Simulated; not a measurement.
# Run report: NaCl, molecular dynamics (part 1 of 2)

System: NaCl (Fm-3m, 16 atoms in the cell).
Method: DFT, PBE, plane waves, PAW, no spin polarisation.

The structure was built on a prototype by a generator. The geometry comes from this level: r2SCAN. It belongs to a series of runs on one base structure; here: npt_langevin at 100 K.

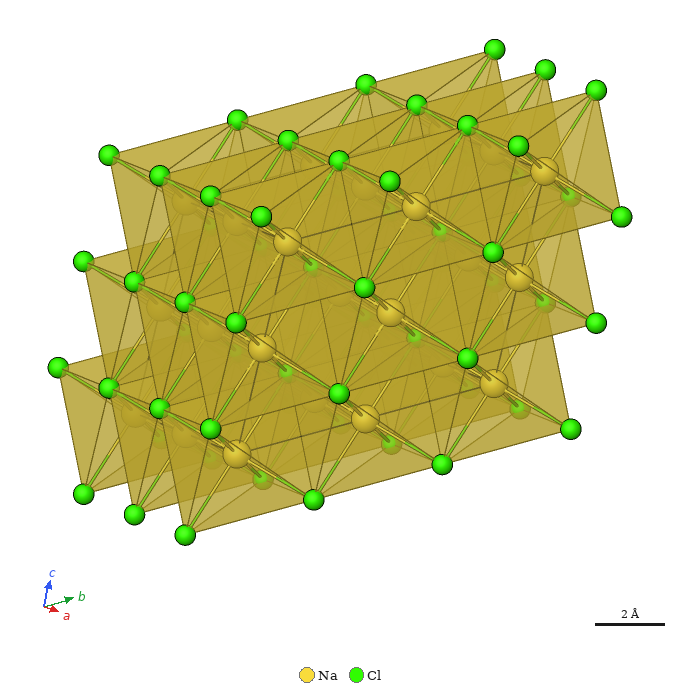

Figure 1. The structure as given in the input (polyhedral view of the cell of the calculation, seen slightly off an axis; polyhedra are completed across the faces of the cell).

Summary

```json
{"quantity": "outcome", "value": "finished"}
{"quantity": "mean temperature over the second half", "value": "55 K"}
{"quantity": "trajectory", "value": "30 steps, 60 fs"}
{"quantity": "ensemble", "value": "npt_langevin"}
{"quantity": "temperature in the input", "value": "100 K"}
{"quantity": "time step", "value": "2.0 fs"}
{"quantity": "space group of the start (tolerance 0.01 Å)", "value": "Fm-3m (225)"}
{"quantity": "electrons treated", "value": "128"}
{"quantity": "potential energy (free energy of the electrons) (last step)", "value": "−20556.2307 eV"}
{"quantity": "Fermi energy (last step)", "value": "3.173 eV"}
{"quantity": "pressure (without the kinetic term) (last step)", "value": "−0.33 GPa"}
{"quantity": "largest force (length of the vector) (last step)", "value": "0.393 eV/Å"}
{"quantity": "hardware", "value": "4 threads of an Arm (aarch64) CPU, shared host"}
{"quantity": "wall time", "value": "2.5 min (CPU time 9.5 min)"}
{"quantity": "peak memory", "value": "1.1 GiB"}
```

Notes

The k-point mesh may be coarse for a cell of this size, so the results may not be converged. So short a trajectory is not equilibrated. The logged temperature at the start can lie below the typed one, since it is counted over all degrees of freedom.

Input file
```yaml
crystal:
  lattice:
    - [0.0, 5.6053976607, 5.6053976607]
    - [5.6053976607, 0.0, 5.6053976607]
    - [5.6053976607, 5.6053976607, 0.0]
  atoms:
    - { symbol: Na, position: [0.0, 0.0, 0.0] }
    - { symbol: Cl, position: [0.25, 0.25, 0.25] }
    - { symbol: Na, position: [0.0, 0.0, 0.5] }
    - { symbol: Cl, position: [0.25, 0.25, 0.75] }
    - { symbol: Na, position: [0.0, 0.5, 0.0] }
    - { symbol: Cl, position: [0.25, 0.75, 0.25] }
    - { symbol: Na, position: [0.0, 0.5, 0.5] }
    - { symbol: Cl, position: [0.25, 0.75, 0.75] }
    - { symbol: Na, position: [0.5, 0.0, 0.0] }
    - { symbol: Cl, position: [0.75, 0.25, 0.25] }
    - { symbol: Na, position: [0.5, 0.0, 0.5] }
    - { symbol: Cl, position: [0.75, 0.25, 0.75] }
    - { symbol: Na, position: [0.5, 0.5, 0.0] }
    - { symbol: Cl, position: [0.75, 0.75, 0.25] }
    - { symbol: Na, position: [0.5, 0.5, 0.5] }
    - { symbol: Cl, position: [0.75, 0.75, 0.75] }
kpoints:
  mp_grid: { grid: [2, 2, 2] }
hamiltonian:
  xc: pbe
scf:
  occupations: { method: fermi_dirac, width: 0.02 }
md:
  ensemble: npt_langevin
  temperature: 100
  timestep: 2.0
  n_steps: 30
  initial_velocities: maxwell_boltzmann
  seed: 7852
```

Launch command:
```bash
dft run input.yaml --threads 4 --pin off --max-ram 3686MiB --backend cpu --events-out ev --progress --plain --runs-dir out
```

What the program printed
```
Warning: md: disabling space-group detection — thermal motion breaks the input geometry's symmetry, so no spatial operation reduces the k-mesh or symmetrises the density; time reversal is kept, so that k and −k are solved as one point where they differ and the mesh holds both, and exact exchange and, on two spinor components, a DFT+U term hold to it where the run has them: on two components no moment then forms, and a state that bears one, which a typed moment (crystal.atoms[].spin; refused beside efield: under a hybrid functional) reaches, can lie lower, under hf by electronvolts; crystal.symmetry.detect: false (a key that needs symmetry detection or time reversal refuses this as the deck is read) with time_reversal: false beside it drops time reversal too
Engine: dft, aarch64-unknown-linux-gnu
Pseudopotentials: kind: paw
Pseudopotential: Na, paw, valence charge 9, recommended cutoff 420 eV (normal), Na.paw
Pseudopotential: Cl, paw, valence charge 7, recommended cutoff 420 eV (normal), Cl.paw
Functional definition: PBE
  parameter kappa = 0.804
  parameter beta = 0.06672455060314922
  exchange = pbe_x(kappa = kappa, mu = beta*pi^2/3)
  correlation = pbe_c(beta = beta)
Crystal: 16 atoms, lattice volume = 352.249 Å³
Basis set: ecut = 420 eV (smoothed over ±3.0 %; plane waves to 437.0 eV, density to 1747.9 eV), 7391 PW (Γ), exchange–correlation on 120×120×120 points (8 copies of the dense FFT grid, shifted against one another)
Bands: 80, of which v1, the nominal top of the filled ones, is band 64 counted from 1 (63 counted from 0)
Symmetry: 1 space group operations
k-points: 8
Non-local potential: Na, projectors of the file, l = 0: 3, l = 1: 2, l = 2: 1
Non-local potential: Cl, projectors of the file, l = 0: 2, l = 1: 2, l = 2: 2
PAW form: soft (Blöchl's): semilocal exchange-correlation on the pseudo side does not see the compensation charge
PAW one-centre angular grid: Na, 110 points (default); XC on 64 Gauss nodes
PAW one-centre angular grid: Cl, 110 points (default); XC on 64 Gauss nodes
Initial density: superposition of atomic densities (neutral atoms: chi_scale 0, normalization atom), corrected by the library's trained network
Initial wavefunctions: pseudopotential atomic-orbital guess
Functional: x = pbe(κ = 0.804, μ = 0.2195149727645171), c = pbe(β = 0.06672455060314922)
SCF iter   1: F=—  HF=-20556.363356 eV  |F-HF|=—  |Δ(HF+E_count)|=         —  Δρ=2.61e-4  dr2=9.62e-5  ethr=1.77e-3  ⟨swp⟩=7.6  Hψ=2298  notcnv=0  defer=3
preconditioner: auto → Resta (q_TF=auto, 2.305 Å⁻¹)  ε∞=2.1  [insulator: Δε(μ)=5.178 eV  Ē_g=19.741 eV  σ=0.020 eV  W_gap=1.00  n_scr=64 (ndim 8)  ℏωp=20.9 eV  f_vac=0.029  D(μ)=0.00/eV (n_scr^D=0)  ε∞_Penn≈2.1]
SCF iter   2: F=—  HF=-20556.359877 eV  |F-HF|=—  |Δ(HF+E_count)|=   3.48e-3  Δρ=1.22e-4  dr2=4.68e-5  ethr=7.51e-8  ⟨swp⟩=3.5  Hψ=1702  notcnv=0  defer=49
SCF iter   3: F=—  HF=-20556.359848 eV  |F-HF|=—  |Δ(HF+E_count)|=   2.86e-5  Δρ=6.81e-5  dr2=1.37e-5  ethr=3.65e-8  ⟨swp⟩=2.9  Hψ=1140  notcnv=0  defer=49
SCF iter   4: F=—  HF=-20556.359758 eV  |F-HF|=—  |Δ(HF+E_count)|=   9.08e-5  Δρ=1.96e-5  dr2=8.67e-7  ethr=1.07e-8  ⟨swp⟩=2.0  Hψ=1082  notcnv=0  defer=49
SCF iter   5: F=—  HF=-20556.359758 eV  |F-HF|=—  |Δ(HF+E_count)|=   3.46e-8  Δρ=6.99e-6  dr2=1.19e-7  ethr=6.77e-10  ⟨swp⟩=2.0  Hψ=936  notcnv=0  defer=49
SCF iter   6: F=-20556.359758 eV  HF=-20556.359758 eV  |F-HF|=3.60e-9  |Δ(HF+E_count)|=   3.42e-8  Δρ=1.49e-6  dr2=3.80e-9  ethr=1.25e-11  ⟨swp⟩=3.0  Hψ=2196  notcnv=0
SCF 1 converged in 6 iterations: F = -20556.359758 eV  dr2 = 3.80e-9
  greatest PAW one-centre occupation: 0.999 electrons in one spin orbital (limit 2), on the Na atom at site 14 (counted from 0), in its partial waves of l = 0
md step     0: t =     0.00 fs  T =    93.7 K  F+E_penalty+E_count = -20556.35975768 eV  E_kin = 0.193890 eV  conserved = -20556.21640263 eV  P_inst = 1.3514 GPa  V = 352.2486 Å³  selection 1  (6 SCF iters)
Crystal: 16 atoms, lattice volume = 352.296 Å³
Initial density: handed on by an earlier stage of this run
Initial wavefunctions: those handed on with the density
iter 1 solved again at ethr=7.89e-7 eV; its pass at ethr=3.10e-3 eV (dr2=1.01e-3 eV) is discarded
SCF iter   1: F=—  HF=-20556.360253 eV  |F-HF|=—  |Δ(HF+E_count)|=         —  Δρ=7.22e-4  dr2=1.18e-3  ethr=7.89e-7  ⟨swp⟩=3.9  Hψ=2579  notcnv=0  defer=1
preconditioner: auto → Resta (q_TF=auto, 2.305 Å⁻¹)  ε∞=2.1  [insulator: Δε(μ)=5.178 eV  Ē_g=19.735 eV  σ=0.020 eV  W_gap=1.00  n_scr=64 (ndim 8)  ℏωp=20.9 eV  f_vac=0.027  D(μ)=0.00/eV (n_scr^D=0)  ε∞_Penn≈2.1]
SCF iter   2: F=—  HF=-20556.359849 eV  |F-HF|=—  |Δ(HF+E_count)|=   4.04e-4  Δρ=3.57e-4  dr2=2.89e-4  ethr=7.89e-7  ⟨swp⟩=2.5  Hψ=1048  notcnv=0
SCF iter   3: F=—  HF=-20556.359725 eV  |F-HF|=—  |Δ(HF+E_count)|=   1.24e-4  Δρ=2.63e-5  dr2=3.02e-6  ethr=2.26e-7  ⟨swp⟩=2.0  Hψ=833  notcnv=0
SCF iter   4: F=—  HF=-20556.359444 eV  |F-HF|=—  |Δ(HF+E_count)|=   2.81e-4  Δρ=8.82e-6  dr2=1.99e-7  ethr=2.36e-9  ⟨swp⟩=2.0  Hψ=1088  notcnv=0
SCF iter   5: F=—  HF=-20556.359444 eV  |F-HF|=—  |Δ(HF+E_count)|=   1.17e-7  Δρ=2.13e-6  dr2=1.60e-8  ethr=1.25e-11  ⟨swp⟩=4.0  Hψ=2139  notcnv=0
SCF iter   6: F=-20556.359444 eV  HF=-20556.359444 eV  |F-HF|=8.29e-10  |Δ(HF+E_count)|=  1.75e-10  Δρ=3.71e-7  dr2=4.23e-10  ethr=1.25e-11  ⟨swp⟩=4.0  Hψ=1871  notcnv=0
SCF 2 converged in 6 iterations: F = -20556.359444 eV  dr2 = 4.23e-10
  greatest PAW one-centre occupation: 0.999 electrons in one spin orbital (limit 2), on the Na atom at site 4 (counted from 0), in its partial waves of l = 0
md step     1: t =     2.00 fs  T =    88.7 K  F+E_penalty+E_count = -20556.35944433 eV  E_kin = 0.183527 eV  conserved = -20556.21640020 eV  P_inst = 1.3452 GPa  V = 352.2957 Å³  selection 1  (6 SCF iters)
[... from here on the SCF iterations and repeated set-up lines of each step are left out, up to the last step ...]
SCF 3 converged in 5 iterations: F = -20556.358159 eV  dr2 = 1.54e-8
md step     2: t =     4.00 fs  T =    84.5 K  F+E_penalty+E_count = -20556.35815934 eV  E_kin = 0.174661 eV  conserved = -20556.21639558 eV  P_inst = 1.3375 GPa  V = 352.3878 Å³  selection 1  (5 SCF iters)
SCF 4 converged in 6 iterations: F = -20556.356196 eV  dr2 = 3.96e-10
md step     3: t =     6.00 fs  T =    84.4 K  F+E_penalty+E_count = -20556.35619561 eV  E_kin = 0.174543 eV  conserved = -20556.21640104 eV  P_inst = 1.3279 GPa  V = 352.5571 Å³  selection 1  (6 SCF iters)
SCF 5 converged in 5 iterations: F = -20556.353760 eV  dr2 = 1.43e-8
md step     4: t =     8.00 fs  T =    80.6 K  F+E_penalty+E_count = -20556.35376029 eV  E_kin = 0.166778 eV  conserved = -20556.21640019 eV  P_inst = 1.3087 GPa  V = 352.8333 Å³  selection 1  (5 SCF iters)
SCF 6 converged in 4 iterations: F = -20556.350550 eV  dr2 = 3.55e-9
md step     5: t =    10.00 fs  T =    75.7 K  F+E_penalty+E_count = -20556.35055017 eV  E_kin = 0.156545 eV  conserved = -20556.21638924 eV  P_inst = 1.2861 GPa  V = 353.1615 Å³  selection 1  (4 SCF iters)
SCF 7 converged in 4 iterations: F = -20556.347230 eV  dr2 = 3.83e-9
md step     6: t =    12.00 fs  T =    64.6 K  F+E_penalty+E_count = -20556.34722965 eV  E_kin = 0.133684 eV  conserved = -20556.21636633 eV  P_inst = 1.2538 GPa  V = 353.5739 Å³  selection 1  (4 SCF iters)
SCF 8 converged in 4 iterations: F = -20556.344318 eV  dr2 = 6.15e-9
md step     7: t =    14.00 fs  T =    63.8 K  F+E_penalty+E_count = -20556.34431778 eV  E_kin = 0.131878 eV  conserved = -20556.21637451 eV  P_inst = 1.2176 GPa  V = 354.1225 Å³  selection 1  (4 SCF iters)
SCF 9 converged in 4 iterations: F = -20556.340953 eV  dr2 = 1.63e-9
md step     8: t =    16.00 fs  T =    66.3 K  F+E_penalty+E_count = -20556.34095334 eV  E_kin = 0.137211 eV  conserved = -20556.21638104 eV  P_inst = 1.1786 GPa  V = 354.7490 Å³  selection 1  (4 SCF iters)
SCF 10 converged in 4 iterations: F = -20556.336643 eV  dr2 = 3.23e-9
md step     9: t =    18.00 fs  T =    69.5 K  F+E_penalty+E_count = -20556.33664259 eV  E_kin = 0.143831 eV  conserved = -20556.21638188 eV  P_inst = 1.1403 GPa  V = 355.3952 Å³  selection 1  (4 SCF iters)
SCF 11 converged in 5 iterations: F = -20556.331497 eV  dr2 = 9.05e-9
md step    10: t =    20.00 fs  T =    69.3 K  F+E_penalty+E_count = -20556.33149703 eV  E_kin = 0.143353 eV  conserved = -20556.21638095 eV  P_inst = 1.0995 GPa  V = 356.0635 Å³  selection 1  (5 SCF iters)
SCF 12 converged in 4 iterations: F = -20556.325682 eV  dr2 = 3.38e-9
md step    11: t =    22.00 fs  T =    70.5 K  F+E_penalty+E_count = -20556.32568155 eV  E_kin = 0.145834 eV  conserved = -20556.21638828 eV  P_inst = 1.0551 GPa  V = 356.8091 Å³  selection 1  (4 SCF iters)
SCF 13 converged in 4 iterations: F = -20556.319621 eV  dr2 = 1.25e-8
md step    12: t =    24.00 fs  T =    70.2 K  F+E_penalty+E_count = -20556.31962084 eV  E_kin = 0.145135 eV  conserved = -20556.21639827 eV  P_inst = 1.0005 GPa  V = 357.6919 Å³  selection 1  (4 SCF iters)
SCF 14 converged in 4 iterations: F = -20556.313570 eV  dr2 = 5.77e-9
```
